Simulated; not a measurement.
**Two runs on Mo**

System: Mo (Im-3m, 1 atom in the cell).
Method of run 1: DFT HSE06, scalar-relativistic, plane waves, PAW, no spin polarisation.

Text and figures count atoms from 1; the logs count them from 0 in places.

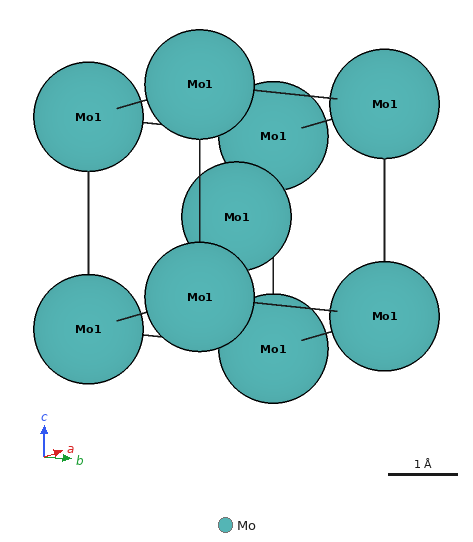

Fig. 1: The structure as given in the input (spheres-only view of the cell 2 times as large as that of the calculation, set on its symmetry axes, seen at an oblique angle; atoms are numbered from 1 in the order of the input).

Input file, run 1:
```yaml
crystal:
  lattice:
    - [-1.5816278571, 1.5816278571, 1.5816278571]
    - [1.5816278571, -1.5816278571, 1.5816278571]
    - [1.5816278571, 1.5816278571, -1.5816278571]
  atoms:
    - { symbol: Mo, position: [0.0, 0.0, 0.0] }
basis:
  ecutwfc: 600
  ecutrho_ratio: 5
kpoints:
  mp_grid: { grid: [10, 10, 10] }
hamiltonian:
  xc: hse06
scf:
  occupations: { method: gaussian, width: 0.05 }
output:
  forces: true
  stress: true
  eigenvalues: true
```

Hardware: 4 threads of an x86-64 CPU, shared host.

Output, shortened to warnings, some set-up lines, iterations and results (run 1):
```
Warning: output.stress: scf.convergence.dr2_threshold = 1e-7 eV (the SCF's general default) is looser than the 1e-10 eV advised for a printed stress (1e-10 eV for each atom of the cell: 1). What an SCF threshold leaves in a stress goes as its square root, and in the free energy as the threshold itself, and one threshold admits the most on a small cell: of the crystals measured, under no hybrid …
Warning: output.stress: scf.exx.energy_threshold = 1e-6 eV is looser than the 1e-8 eV advised for a stress under a hybrid functional (1e-8 eV for each atom of the cell: 1). Every SCF of the exchange loop can meet its threshold on dr2 while the loop round them stops early: no threshold on dr2 bounds what that leaves in the stress. Set scf.exx.energy_threshold to 1e-8 eV or tighter. The threshold …
Basis set: ecut = 600 eV, 531 PW (Γ), exchange–correlation on 50×50×50 points (8 copies of the dense FFT grid, shifted against one another)
Symmetry: 48 space group operations
k-points: 47 of 1000
Initial density: superposition of atomic densities (neutral atoms: chi_scale 0, normalization atom), corrected by the library's trained network
[...]
SCF iter   1: F=—  HF=-4956.006854 eV  |F-HF|=—  |Δ(HF+E_count)|=         —  Δρ=2.99e-3  dr2=4.62e-4  ethr=1.77e-3  ⟨swp⟩=6.7  Hψ=2025  notcnv=0
SCF iter   2: F=—  HF=-4956.007026 eV  |F-HF|=—  |Δ(HF+E_count)|=   1.72e-4  Δρ=1.40e-3  dr2=9.91e-5  ethr=3.30e-6  ⟨swp⟩=3.1  Hψ=1143  notcnv=0  defer=1
SCF iter   3: F=—  HF=-4956.007072 eV  |F-HF|=—  |Δ(HF+E_count)|=   4.61e-5  Δρ=2.71e-4  dr2=8.28e-6  ethr=5.80e-8  ⟨swp⟩=2.0  Hψ=1706  notcnv=0
SCF iter   4: F=—  HF=-4956.007070 eV  |F-HF|=—  |Δ(HF+E_count)|=   2.19e-6  Δρ=2.86e-5  dr2=4.79e-8  ethr=5.80e-8  ⟨swp⟩=3.0  Hψ=980  notcnv=0
SCF iter   5: F=—  HF=-4956.007070 eV  |F-HF|=—  |Δ(HF+E_count)|=   2.38e-8  Δρ=7.89e-6  dr2=3.82e-9  ethr=3.42e-10  ⟨swp⟩=3.0  Hψ=1187  notcnv=0
[... 9 lines ...]
SCF 2 stopped early in 7 iterations: F = -4957.895036 eV  dr2 = 7.20e-6
SCF iter   1: F=—  HF=-4957.895021 eV  |F-HF|=—  |Δ(HF+E_count)|=         —  Δρ=9.60e-5  dr2=7.42e-7  ethr=8.49e-7  ⟨swp⟩=2.4  Hψ=1057  notcnv=0
SCF iter   2: F=—  HF=-4957.895022 eV  |F-HF|=—  |Δ(HF+E_count)|=   1.21e-6  Δρ=5.52e-5  dr2=3.47e-7  ethr=3.15e-9  ⟨swp⟩=3.1  Hψ=1166  notcnv=0
SCF iter   3: F=-4957.895022 eV  HF=-4957.895022 eV  |F-HF|=1.10e-9  |Δ(HF+E_count)|=   1.20e-8  Δρ=1.23e-5  dr2=7.79e-9  ethr=2.12e-9  ⟨swp⟩=3.0  Hψ=1176  notcnv=0
SCF 3 converged in 3 iterations: F = -4957.895022 eV  dr2 = 7.79e-9
  Residual-converged pass: ⟨swp⟩=3.0  Hψ=1115  notcnv=0  max |occ|·‖R‖ = 2.4e-6 eV (tolerance 2.4e-6 eV)  dr2=7.81e-9  dr2_onsite=2.53e-9  max |Δocc| = 2.2e-11
hybrid outer 2: dexx = +1.689e-6 eV, tail = 2.51e-8 eV, Δε = 3.11e-3 eV (about 1.13e-4 eV left of the loop's levels)
hybrid SCF converged: 2 outer / 10 inner (+6 warm-up), last move |dexx| = 1.69e-6 eV, tail = 2.51e-8 eV
Stability not checked: this state was not tested for a lower state beside it, because the functional holds exact exchange (a hybrid, or Hartree-Fock), whose exchange loop this test does not read (fock_operator; see scf.lower_state_search)
Free energy (F): -4957.895022 eV
Frozen-core exchange: fock
Harris-Foulkes:  -4957.895022 eV  (|F-HF|=1.10e-9)
Internal energy: -4957.893323 eV  (E = F + TS)
E sigma→0 (E₀):  -4957.894173 eV
Entropy (-TS):   -0.001699 eV (-1.699 meV/atom)
Fermi energy:    20.735067 eV
--- Per-component energies (eV) ---
  E_band       = -88.516172
  E_kinetic    = 439.111520
  E_local      = -785.887322  (includes V_loc(G=0)·N_el)
  E_nonlocal   = 140.415074
  E_hartree    = 257.996099
  E_xc         = -146.919284
  E_vxc        = -181.733693  (∫ρ·V_xc dr)
  E_exx        = -41.626834  (= α·E_x^exact, valence–valence)
  E_paw        = -3197.038854  (= ΣΔE_a)
  E_vpaw       = -133.161404  (= ΣTr[D̂ρ^β])
  E_aug_tail   = -0.000004  (compensation charges beyond the density's cutoff)
  E_ewald      = -1623.504474
  E_core_change = -0.439245  (= ΣΔE_core)
  E_smearing   = -0.001699  (= −TS)
  E_closure    = -0.000000  (closes the sum)
  Σ components = -4957.895022   (vs F -4957.895022, Δ=0.00e0)
--- Forces (eV/Å), atoms counted from 1 ---
  atom   1  Mo    -0.00000000    -0.00000000     0.00000000
  max |Σ_I F_I| component: 2.05e-31 eV/Å
--- Stress (GPa, compression-positive) ---
       -6.798628       0.000000      -0.000000
        0.000000      -6.798628      -0.000000
        0.000000      -0.000000      -6.798628
  P = ⅓ Tr σ = -6.7986 GPa (-67.986 kbar)
```

For run 2 the input was changed thus:
```diff
-    - [-1.5816278571, 1.5816278571, 1.5816278571]
-    - [1.5816278571, -1.5816278571, 1.5816278571]
-    - [1.5816278571, 1.5816278571, -1.5816278571]
+    - [-1.5573621366, 1.5573621366, 1.5573621366]
+    - [1.5573621366, -1.5573621366, 1.5573621366]
+    - [1.5573621366, 1.5573621366, -1.5573621366]
```

How does run 2 compare with run 1?

With the same functional and potentials, run 2 lies 3.7 meV per atom lower. The pressure goes from −6.80 to 5.57 GPa. The volume per atom goes from 15.83 to 15.11 Å³. The cell is scaled evenly with the atoms at fixed fractional positions, so −ΔP/Δ ln V estimates the bulk modulus midway between the two volumes: about 270 GPa. The number of SCF iterations is the same.

Output, shortened to warnings, some set-up lines, iterations and results (run 2):
```
Warning: output.stress: scf.convergence.dr2_threshold = 1e-7 eV (the SCF's general default) is looser than the 1e-10 eV advised for a printed stress (1e-10 eV for each atom of the cell: 1). What an SCF threshold leaves in a stress goes as its square root, and in the free energy as the threshold itself, and one threshold admits the most on a small cell: of the crystals measured, under no hybrid …
Warning: output.stress: scf.exx.energy_threshold = 1e-6 eV is looser than the 1e-8 eV advised for a stress under a hybrid functional (1e-8 eV for each atom of the cell: 1). Every SCF of the exchange loop can meet its threshold on dr2 while the loop round them stops early: no threshold on dr2 bounds what that leaves in the stress. Set scf.exx.energy_threshold to 1e-8 eV or tighter. The threshold …
Basis set: ecut = 600 eV, 531 PW (Γ), exchange–correlation on 50×50×50 points (8 copies of the dense FFT grid, shifted against one another)
Symmetry: 48 space group operations
k-points: 47 of 1000
Initial density: superposition of atomic densities (neutral atoms: chi_scale 0, normalization atom), corrected by the library's trained network
[...]
SCF iter   1: F=—  HF=-4955.984034 eV  |F-HF|=—  |Δ(HF+E_count)|=         —  Δρ=3.63e-3  dr2=6.06e-4  ethr=1.77e-3  ⟨swp⟩=6.6  Hψ=2017  notcnv=0
SCF iter   2: F=—  HF=-4955.984157 eV  |F-HF|=—  |Δ(HF+E_count)|=   1.23e-4  Δρ=1.72e-3  dr2=1.30e-4  ethr=4.33e-6  ⟨swp⟩=3.0  Hψ=1093  notcnv=0  defer=1
SCF iter   3: F=—  HF=-4955.984190 eV  |F-HF|=—  |Δ(HF+E_count)|=   3.34e-5  Δρ=2.59e-4  dr2=6.91e-6  ethr=4.89e-8  ⟨swp⟩=2.0  Hψ=1704  notcnv=0
SCF iter   4: F=—  HF=-4955.984188 eV  |F-HF|=—  |Δ(HF+E_count)|=   2.12e-6  Δρ=2.71e-5  dr2=3.56e-8  ethr=4.89e-8  ⟨swp⟩=3.0  Hψ=993  notcnv=0
SCF iter   5: F=—  HF=-4955.984188 eV  |F-HF|=—  |Δ(HF+E_count)|=   2.90e-8  Δρ=8.23e-6  dr2=3.85e-9  ethr=2.54e-10  ⟨swp⟩=3.0  Hψ=1188  notcnv=0
[... 9 lines ...]
SCF iter   1: F=—  HF=-4957.898736 eV  |F-HF|=—  |Δ(HF+E_count)|=         —  Δρ=1.05e-4  dr2=9.11e-7  ethr=4.06e-7  ⟨swp⟩=3.9  Hψ=1403  notcnv=0
SCF iter   2: F=—  HF=-4957.898736 eV  |F-HF|=—  |Δ(HF+E_count)|=   2.49e-7  Δρ=3.59e-5  dr2=1.09e-7  ethr=4.53e-9  ⟨swp⟩=2.9  Hψ=919  notcnv=0
SCF iter   3: F=—  HF=-4957.898736 eV  |F-HF|=—  |Δ(HF+E_count)|=   3.64e-7  Δρ=1.89e-5  dr2=5.37e-8  ethr=1.84e-10  ⟨swp⟩=3.4  Hψ=1248  notcnv=0  defer=2
SCF iter   4: F=-4957.898736 eV  HF=-4957.898736 eV  |F-HF|=1.64e-11  |Δ(HF+E_count)|=   1.65e-8  Δρ=8.67e-7  dr2=7.61e-9  ethr=1.84e-10  ⟨swp⟩=3.0  Hψ=998  notcnv=0
SCF 3 converged in 4 iterations: F = -4957.898736 eV  dr2 = 7.61e-9
  Residual-converged pass: ⟨swp⟩=3.0  Hψ=954  notcnv=0  max |occ|·‖R‖ = 2.4e-6 eV (tolerance 2.4e-6 eV)  dr2=7.61e-9  dr2_onsite=9.19e-12  max |Δocc| = 9.0e-12
hybrid outer 2: dexx = +5.222e-7 eV, tail = 2.12e-8 eV, Δε = 2.28e-3 eV (about 9.69e-5 eV left of the loop's levels)
hybrid SCF converged: 2 outer / 10 inner (+6 warm-up), last move |dexx| = 5.22e-7 eV, tail = 2.12e-8 eV
Stability not checked: this state was not tested for a lower state beside it, because the functional holds exact exchange (a hybrid, or Hartree-Fock), whose exchange loop this test does not read (fock_operator; see scf.lower_state_search)
Free energy (F): -4957.898736 eV
Frozen-core exchange: fock
Harris-Foulkes:  -4957.898736 eV  (|F-HF|=1.64e-11)
Internal energy: -4957.896938 eV  (E = F + TS)
E sigma→0 (E₀):  -4957.897837 eV
Entropy (-TS):   -0.001799 eV (-1.799 meV/atom)
Fermi energy:    21.958779 eV
--- Per-component energies (eV) ---
  E_band       = -72.615749
  E_kinetic    = 441.538811
  E_local      = -753.681484  (includes V_loc(G=0)·N_el)
  E_nonlocal   = 141.008750
  E_hartree    = 249.142728
  E_xc         = -147.495836
  E_vxc        = -182.507099  (∫ρ·V_xc dr)
  E_exx        = -41.842428  (= α·E_x^exact, valence–valence)
  E_paw        = -3197.327453  (= ΣΔE_a)
  E_vpaw       = -133.575549  (= ΣTr[D̂ρ^β])
  E_aug_tail   = -0.000004  (compensation charges beyond the density's cutoff)
  E_ewald      = -1648.800778
  E_core_change = -0.439245  (= ΣΔE_core)
  E_smearing   = -0.001799  (= −TS)
  E_closure    = 0.000000  (closes the sum)
  Σ components = -4957.898736   (vs F -4957.898736, Δ=0.00e0)
--- Forces (eV/Å), atoms counted from 1 ---
  atom   1  Mo     0.00000000    -0.00000000    -0.00000000
  max |Σ_I F_I| component: 8.22e-33 eV/Å
--- Stress (GPa, compression-positive) ---
        5.572850      -0.000000      -0.000000
        0.000000       5.572850       0.000000
       -0.000000      -0.000000       5.572850
  P = ⅓ Tr σ = 5.5729 GPa (55.729 kbar)
```

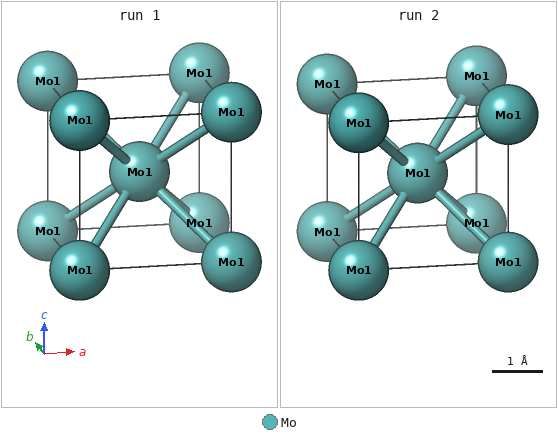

Fig. 2: The two input geometries at one scale (ball-and-stick view of the cell 2 times as large as that of the calculation, set on its symmetry axes, seen slightly off an axis). The atoms keep their places relative to the cell (all moves are under 0.005 Å). The drawn cell changes as follows: a = b = c 3.163 → 3.115 Å (−1.5 %); the volume changes by −4.5 %. Among the contacts that change: Mo1–Mo1 2.739 → 2.697 Å.

The two runs side by side:

```tsv
quantity	run 1	run 2
outcome	converged	converged
free energy per atom (eV)	−4957.8950	−4957.8987
energy per atom, smearing taken to zero (eV)	−4957.8942	−4957.8978
gap on the mesh (eV)	0.00	0.00
pressure (GPa)	−6.80	5.57
volume per atom (Å³)	15.83	15.11
largest force (eV/Å)	0.000	0.000
SCF iterations	16	16
irreducible k-points	47	47
plane waves at Γ	531	531
wall time (shared host)	12 s	12 s
```

For both runs: Warnings: the exchange loop's threshold is looser than advised for the stress; the SCF threshold is looser than advised for the printed stress. For run 1: The cell is under a tension of 6.8 GPa at this level, so it is not at its volume of zero pressure. For run 2: The cell is under a pressure of 5.6 GPa at this level, so it is not at its volume of zero pressure.
